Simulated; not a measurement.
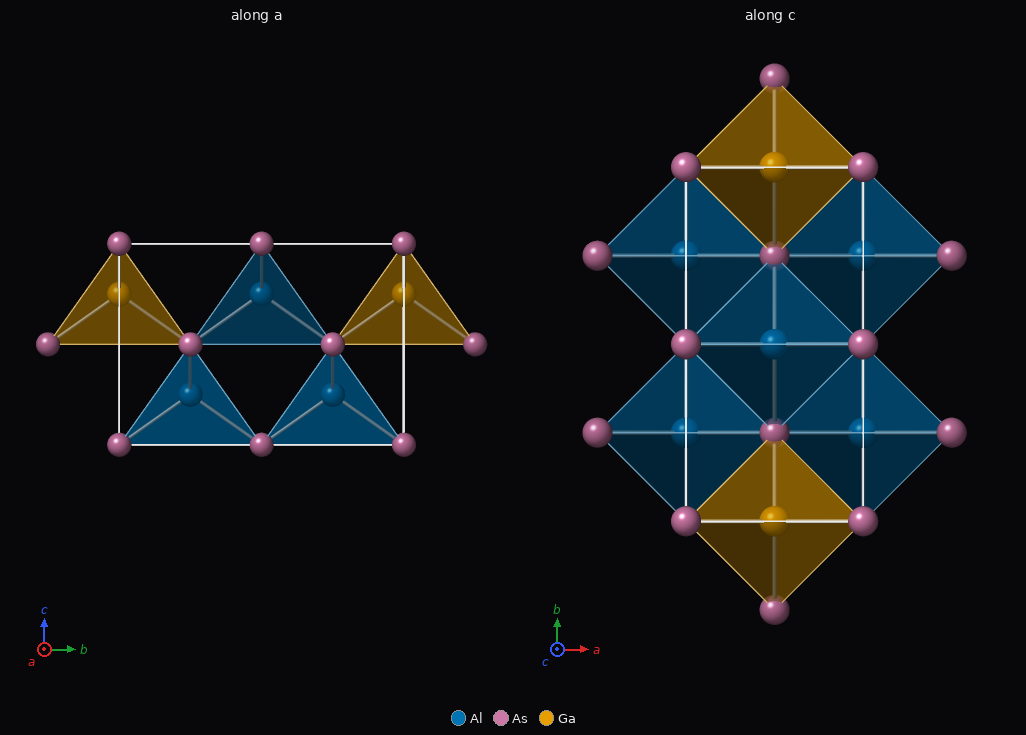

A polyhedral rendering, viewed along the a axis and along the c axis. The edges of the conventional unit cell are marked. Some atoms of the next cells are drawn as well.

Al3GaAs4, space group Pmm2 (No. 25), a = 4.02 Å, b = 8.03 Å, c = 5.67 Å, α = 90.00°, β = 90.00°, γ = 90.00°.

Results below were computed with difference of finished runs, DFT, r2SCAN, plane waves, PAW; the settings were a 500 eV plane-wave basis.

### Classify it as metallic or gapped, with the value.

A semiconductor at this level, with a gap of 1.80 eV.

The initial geometry was a structure type filled with these elements by a generator (whether the compound takes this form wasn't checked). Earlier steps of the study, as a rule a relaxation of our own, may have changed the cell and positions, so they can lie some per cent off the listed ones. The program was used for an electronic-structure calculation on it.
